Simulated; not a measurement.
```xyz
4
Lattice="3.1765 3.1765 0.0000 -3.3592 3.3592 0.0000 0.0000 0.0000 6.5357" Properties=species:S:1:pos:R:3 pbc="T T T"
Pb    0.0000    0.0000    0.0000
Pb   -0.0913    3.2678    3.2678
Te   -0.0913    3.2678    0.0000
Te    0.0000    0.0000    3.2678
```

Space group Immm; started from the rocksalt prototype, which need not be the ambient phase; changed on purpose from its base cell (shear xy strain -5.6%).

Method: DFT, r2SCAN, plane waves, PAW.

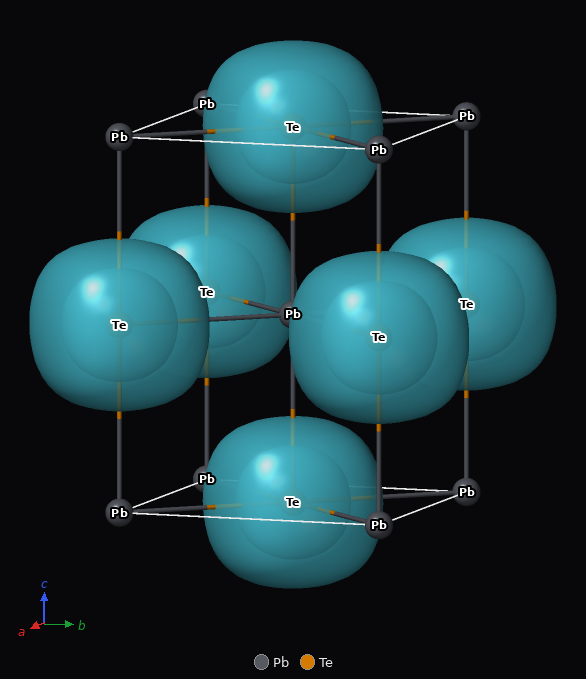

TePb. Isosurface of the ELF at 0.55 (cyan), seen slightly off an axis. Only the valence region is drawn (cores and ρ < 0.01 e/Å³ removed). Sticks mark near contacts.

Q: Identify the bonds, lone pairs and shells in this picture.

A: At this value the surface marks out two regions wrapped around Te (the valence shell of each), counted in one cell of 4 atoms. Regions shared between cells count once. Along the contacts the grid gives the following. Te–Pb (3.27 Å): the ELF peaks at about 0.65 in the valence shell of Te, 1.3 Å from its nucleus, and drops to about 0.25 between the two atoms.

The r2SCAN single point behind this (2 atoms in its input) needed 2.8 s of wall time on 4 threads (processor not recorded). The command was `dft run input.yaml --threads 4 --pin off --max-ram 3686MiB --backend cpu --events-out ev --progress --plain --runs-dir out`. The program was a development build.
